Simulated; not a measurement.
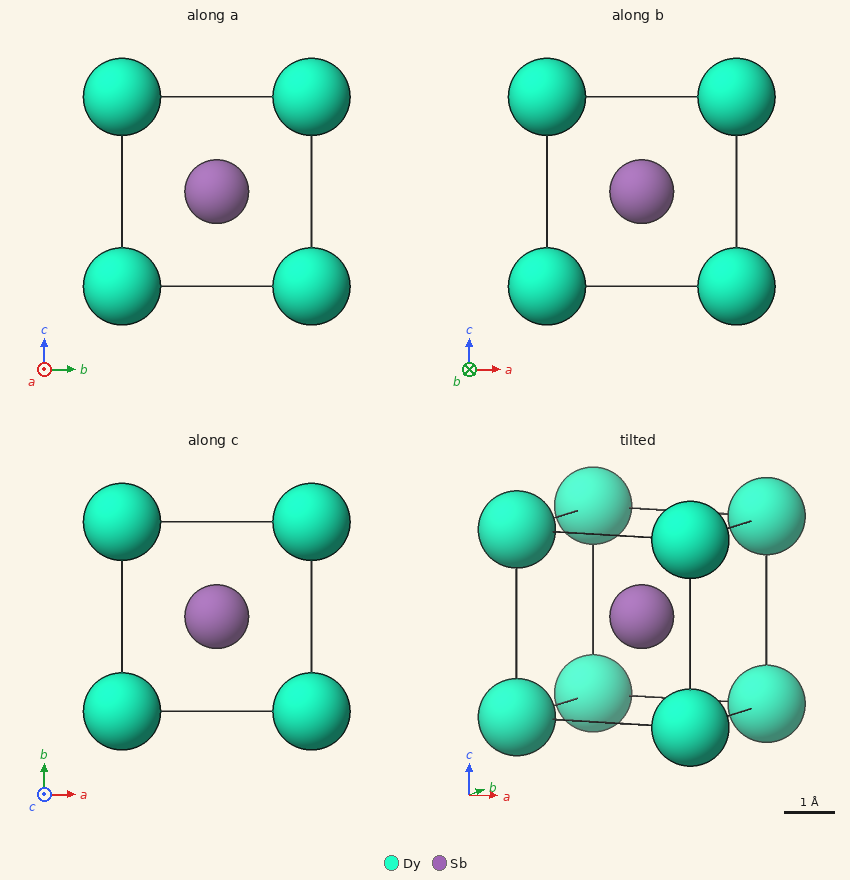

Figure: spheres-only view along the a axis, along the b axis, along the c axis and slightly off an axis. The conventional unit cell is drawn as a box.

Lattice parameters: a = 3.7965 Å, b = 3.7965 Å, c = 3.7965 Å, α = 90.000°, β = 90.000°, γ = 90.000°.

> Set out the cell and atoms as a CIF with its space group and independent sites.

```cif
data_structure
_symmetry_space_group_name_H-M 'P m -3 m'
_symmetry_Int_Tables_number 221
_cell_length_a 3.7965
_cell_length_b 3.7965
_cell_length_c 3.7965
_cell_angle_alpha 90.000
_cell_angle_beta 90.000
_cell_angle_gamma 90.000
_cell_volume 54.72
loop_
_atom_site_label
_atom_site_type_symbol
_atom_site_symmetry_multiplicity
_atom_site_Wyckoff_symbol
_atom_site_fract_x
_atom_site_fract_y
_atom_site_fract_z
_atom_site_occupancy
Dy1 Dy 1 a 0.0000 0.0000 0.0000 1
Sb1 Sb 1 b 0.5000 0.5000 0.5000 1
```

The cell started as a structure type filled with these elements by a generator (whether the compound takes this form wasn't checked). Earlier steps of the study, as a rule a relaxation of our own, may have changed the cell and positions, so they can lie some per cent off the listed ones. It went into a calculation with the program.

Run time: the PBE+U single point behind this (4 atoms in its input) took 82 s (wall time) on 2 threads of Arm Neoverse V1, with a peak memory of 0.94 GiB. The command was `dft run input.yaml --threads 2 --pin off --max-ram 2662MiB --backend cpu --events-out ev --progress --plain --runs-dir out`. The host was shared with other jobs. The program was a development build.
